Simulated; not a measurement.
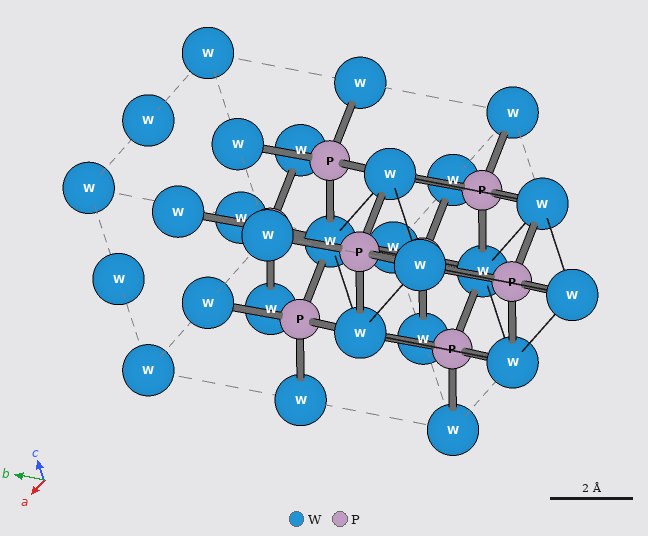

Ball-and-stick drawing of the structure, looking from a general direction. Solid lines give the simulation cell, repeated here 2×2×2 times.

The input:
```yaml
crystal:
  lattice:
    - [0.0, 2.7985674861, 2.7985674861]
    - [2.7985674861, 0.0, 2.7985674861]
    - [2.7985674861, 2.7985674861, 0.0]
  atoms:
    - { symbol: W, position: [0.0, 0.0, 0.0] }
    - { symbol: P, position: [0.25, 0.25, 0.25] }
basis:
  ecutwfc: 420
  ecutrho_ratio: 4
kpoints:
  mp_grid: { grid: [12, 12, 12] }
hamiltonian:
  xc: pbe
scf:
  occupations: { method: gaussian, width: 0.05 }
output:
  forces: true
  stress: true
  eigenvalues: true
```
Run as:
```sh
dft run input.yaml --threads 2 --pin off --max-ram 2662MiB --backend cpu --events-out ev --progress --plain --runs-dir out
```

Run with an electronic-structure code, DFT PBE, scalar-relativistic, plane waves, PAW and these settings: a kinetic-energy cutoff of 420 eV, k-mesh 12×12×12, Gaussian smearing of 0.05 eV, no spin polarisation.

### Metal or not?

No gap: in this calculation bands cross the Fermi level.

### What is the pressure at this volume?

The computed pressure is -11.3 GPa (stretched: it would shrink).

The initial geometry was a structure type filled with these elements by a generator (whether the compound takes this form wasn't checked). The cell was then strained or its atoms displaced on purpose. The program was used for an electronic-structure calculation on it.

At this level of theory the run's own cell isn't at rest (stretched, at -11 GPa), so its distances can differ from those at equilibrium, the more so the softer the solid.

Run time: the PBE single point behind this (2 atoms in its input) took 1.8 s of wall time on 2 threads of Arm Neoverse V2, with a peak memory of 0.34 GiB. The host was shared, so the time is rough. The program was a development build.
